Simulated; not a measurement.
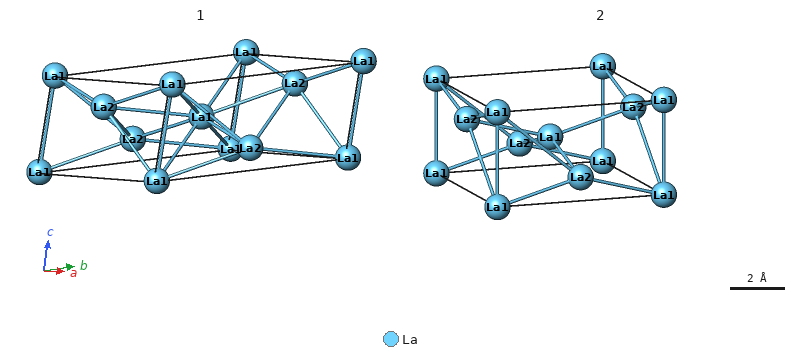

Two geometries of crystalline La (a generated structure, set up in I4_1/amd), drawn at one scale. One is the start of a relaxation, the other its converged end. Style: ball-and-stick. Shown: the conventional cell (2 times the calculation's cell), slightly off an axis. Lengths and directions refer to the drawn axes.

The calculation used DFT, PBE, plane waves (420 eV) with PAW, scalar-relativistic. (plane-wave cutoff 420 eV; k-point mesh 10 × 10 × 7; occupations fermi dirac; smearing width 0.1 eV; no spin polarisation; cell and atoms relaxed; force threshold 0.01 eV/Å; at most 60 steps)

Which of the two is the end point?

Structure 1 is the relaxed one. Phase: beta-Sn type. After 26 accepted moves (30 points after the start) the energy has fallen by 277 meV per atom. Pressure: −1.64 GPa at the start and 0.00 GPa at the end. The line search rejected the trial step at point 18 of the run, counted from 0. The SCF was repeated 3 times at an unchanged geometry on a basis and grid sized afresh for the cell, which shifted the energy by 21.3 meV per atom at most. The largest moves relative to the cell, 0.27 Å, are those of La1 and La2. La1 goes along [−1 1 0]. The volume changes by −4.0 %, with a = b 6.602 → 7.177 Å (+8.7 %), c 3.605 → 3.777 Å (+4.8 %), α 90.0° → 74.8°, β 90.0° → 74.8°, γ 90.0° → 54.2°. Near-neighbour distances that change, for instance: La1–La1 5.004 → 3.778 Å, La1–La2 4.267 → 3.753 Å, La1–La2 (another image) 3.422 → 3.751 Å, La1–La1 (another image) 3.605 → 3.777 Å. New near contacts form: La1–La1 (5.00 → 3.78 Å), La2–La2 (5.00 → 3.78 Å). The space group (tolerance 0.01 Å) goes from I4_1/amd (No. 141) to P6_3/mmc (No. 194). Cost: 12 min on 1 thread of Intel(R) Xeon(R) Platinum 8259CL CPU @ 2.50GHz (Skylake/Cascade Lake) (shared host), peak memory 0.72 GiB.
